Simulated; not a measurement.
## Electronic structure of SiO2 (slab) in real space

The calculation's input:

```
crystal:
  lattice:
    - [2.5989675079, 0.0, 0.0]
    - [-1.2994837539, 2.2507718854, 0.0]
    - [0.0, 0.0, 28.1290830376]
  atoms:
    - { symbol: Si, position: [0.3333333333, 0.6666666667, 0.3199535508] }
    - { symbol: O, position: [0.6666666667, 0.3333333333, 0.3579920144] }
    - { symbol: O, position: [0.6666666667, 0.3333333333, 0.2819150873] }
  periodic: [true, true, false]
kpoints:
  mp_grid: { grid: [12, 12, 1] }
  band_path:
    path: [[0.0, 0.0, 0.0], [0.5, 0.0, 0.0], [0.3333333333, 0.3333333333, 0.0]]
    npoints: 1
hamiltonian:
  xc: lda
scf:
  occupations: { method: fixed }
  n_extra_bands: 4
output:
  forces: true
  stress: true
  eigenvalues: true
  write_density: true
  write_potential: true
  elf: true
  volumetric_format: npy
```

Launched as:

```sh
dft run input.yaml --threads 2 --pin off --max-ram 18432MiB --backend cpu --events-out ev --progress --plain --runs-dir out
```

Started from the 2H monolayer prototype, which need not be the ambient phase.

Computed with DFT, LDA, plane waves, PAW.

In a PAW calculation such maps are meaningful between the atoms, not at the nuclei.

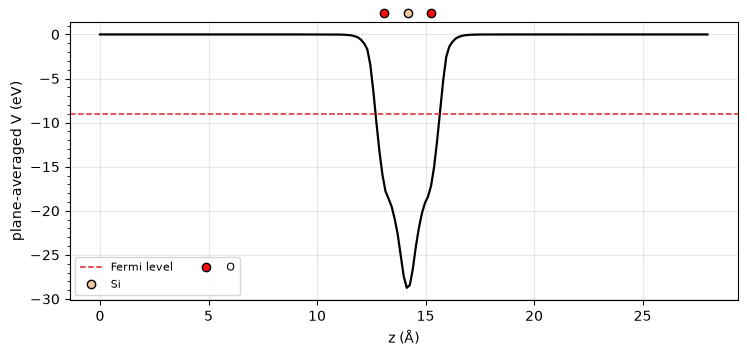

Figure 1. Plane average of the electrostatic potential (local pseudopotential plus Hartree) felt by an electron across the slab. Circles mark the heights of the atoms.

> How far above the Fermi level of the calculation is the vacuum level?

9.0 eV. The slab has a gap, so where the Fermi level lies in it, or at its edge, is a convention, and this isn't a work function in the metallic sense.

> How thick is the slab, and how wide the vacuum?

The outermost nuclei are 2.1 Å apart, in 3 atomic planes; the rest of the cell's height, 26.0 Å, is vacuum.

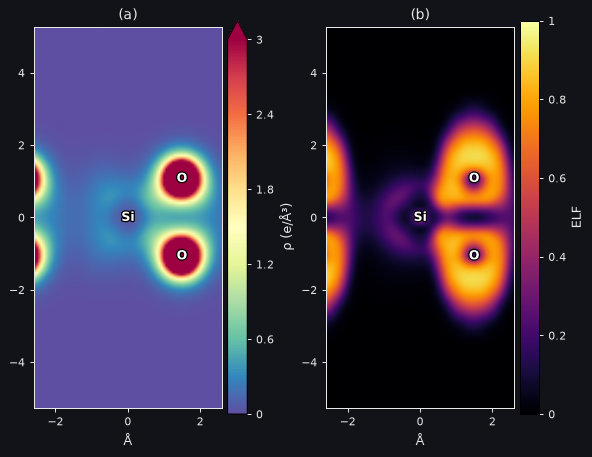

Figure 2. (a) valence electron density; (b) ELF on the (110) plane of the calculation cell, a cut from vacuum to vacuum.

> What does the map show?

- The section cuts through Si and O sites.
- Si–O (1.84 Å): the density is about 0.84 e/Å³ at the midpoint; the ELF peaks at about 0.85 between the atoms.
- The density dies away to nearly zero in the vacuum.
- The ELF also peaks beside O, away from the bonds: lone-pair regions.

The LDA single point behind this (3 atoms in its input) took 2.5 s of wall time on 2 threads of AMD EPYC 7R13 (Zen 3), with a peak memory of 0.48 GiB. The host was shared with other jobs. The program was a development build.
